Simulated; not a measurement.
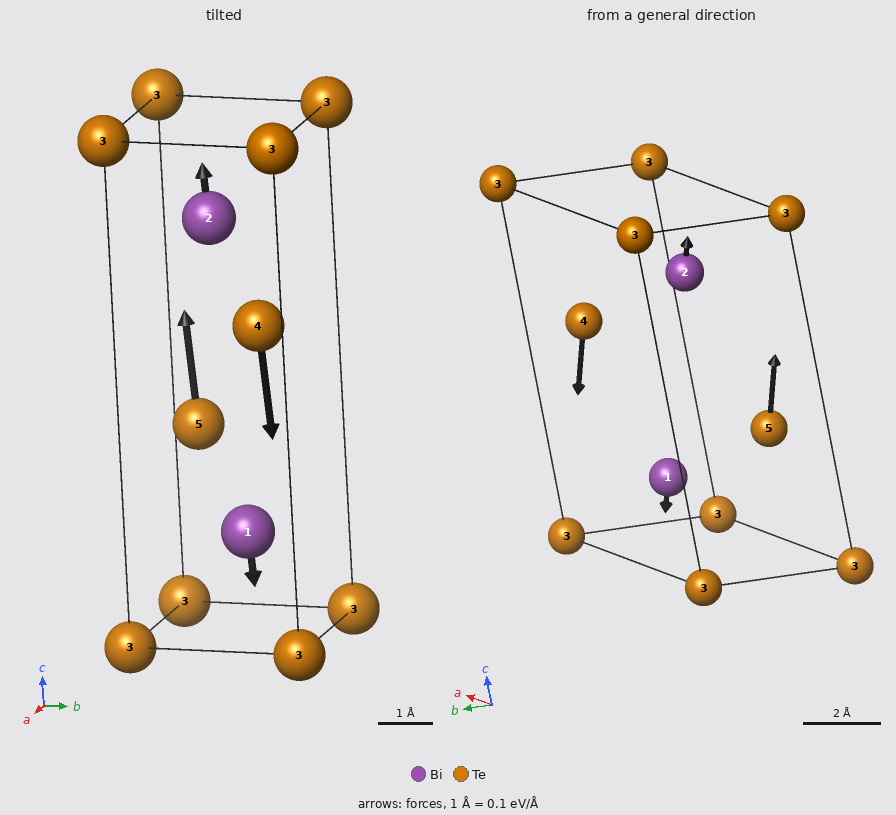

Crystal structure, spheres-only style, seen slightly off an axis and from a general direction. The lines enclose the cell (the run's own, in a reduced setting); boundary atoms appear with their images. The arrows are the computed forces on the atoms.

System: Bi$_{2}$Te$_{3}$. The calculation used an electronic-structure code, DFT PBE, spin-orbit coupling, plane waves, PAW, with plane waves up to 420 eV, k-points about 0.21 Å⁻¹ apart, Gaussian smearing of 0.05 eV, no moments seeded, so the run stays non-magnetic, spinor wavefunctions.

### Is this an equilibrium geometry?

No. The atoms still feel forces of up to about 0.17 eV/Å, above a usual threshold of 0.01 to 0.03 eV/Å.

### Name the atom under the greatest force.

Te4 and Te5, about 0.17 eV/Å.

The cell started as a structure type known for this compound. Earlier steps of the study may have refined or changed the cell and positions. It was run through an electronic-structure code as a DFT input.

Run time: the PBE single point with spin-orbit coupling behind this (5 atoms in its input) took 95 s on 8 threads of Intel Xeon Platinum 8488C (Sapphire Rapids), with a peak memory of 3.6 GiB. The host was shared, so the time is rough. The program was a development build.
